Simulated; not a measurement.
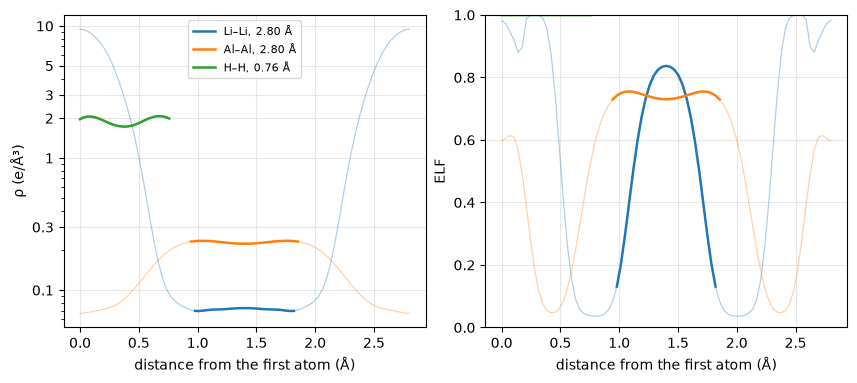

*LiAlH₄. Valence pseudo-density and electron localisation function along straight lines between neighbouring atoms. Thin, pale parts lie inside the atomic spheres.*

Space group P-3m1; a structure generated by program, which may or may not match a known phase.

All numbers below come from DFT PBE, scalar-relativistic, plane waves, PAW.

The density is the valence pseudo-density of a PAW calculation; it isn't the true density close to the nuclei.

> What can be read from the curves?

Li–Li (2.80 Å): ρ at the midpoint is about 0.07 e/Å³; the ELF peaks at about 0.85 between the atoms.
Al–Al (2.80 Å): ρ is about 0.22 e/Å³ halfway; the ELF peaks at about 0.75 between the atoms.
H–H (0.76 Å): ρ is about 1.7 e/Å³ halfway; the ELF peaks at about 1 between the atoms.

Run time: the PBE cell relaxation behind this (6 atoms in its input) needed 43 s on one thread of AMD EPYC (Zen 3), with a peak memory of 0.47 GiB. The host was shared, so the time is rough. The program was a development build.
